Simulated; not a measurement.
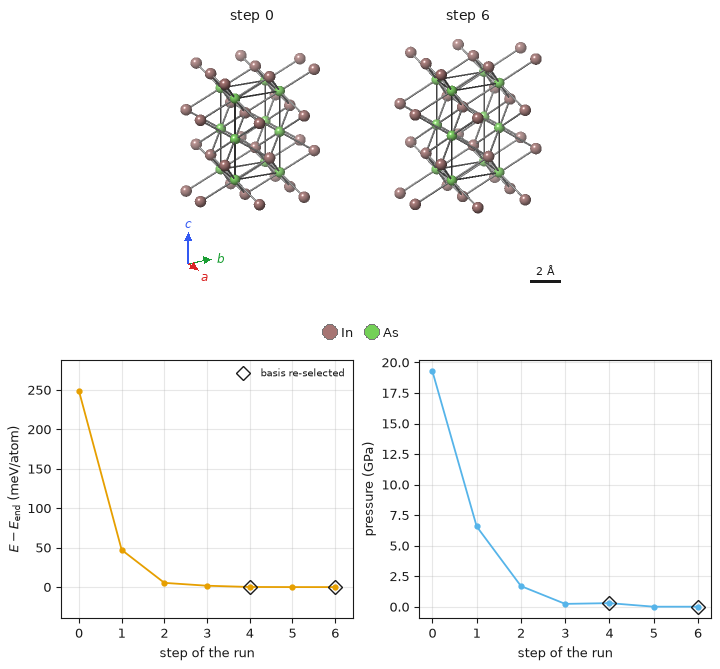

First and last geometry of a relaxation of solid InAs (a generated structure, set up in P6_3/mmc) (coarse preliminary run), with the history of the run. Style: ball-and-stick. Shown: the cell of the calculation, slightly off an axis.

Method: DFT PBE, scalar-relativistic, plane waves, PAW. Set-up: plane-wave cutoff 420 eV; k-point mesh 6 × 6 × 4; occupations gaussian; smearing width 0.1 eV; no spin polarisation; cell and atoms relaxed; force threshold 0.04 eV/Å; at most 70 steps.

Q: Read the history and describe the run.

A: It converged. After 4 accepted moves (6 points after the start) the energy has fallen by 249 meV per atom. All forces vanish by symmetry, so only the cell relaxes. Pressure: 19.27 GPa at the start and 0.01 GPa at the end. The SCF was repeated twice at an unchanged geometry on a basis and grid sized afresh for the cell, which shifted the energy by 1.6 meV per atom at most. The atoms keep their places relative to the cell (all moves are under 0.005 Å). Cell: a = b 4.128 → 4.379 Å (+6.1 %), c 5.540 → 6.101 Å (+10.1 %). Volume +23.9 %. Some distances before and after: As–In 2.757 → 2.952 Å. The space group stays P6_3/mmc (No. 194).

```
step  E − E(0), meV/atom  pressure, GPa  volume, Å³/atom                      note
   0                0.00          19.27           20.439                          
   1             -201.58           6.58           23.015                          
   2             -243.40           1.70           24.590                          
   3             -247.03           0.24           25.191                          
   4             -248.61           0.31           25.191  same geometry, new basis
   5             -248.74           0.01           25.324                          
   6             -248.76           0.01           25.324  same geometry, new basis
```

Cost: the PBE cell relaxation behind this (4 atoms in its input) took 27 s (wall time) on one thread of Arm Neoverse V1, with a peak memory of 0.39 GiB. The command was `dft run input.yaml --threads 1 --pin off --max-ram 2560MiB --backend cpu --events-out ev --progress --plain --runs-dir out`. The host was shared, so the time is rough. The program was a development build.
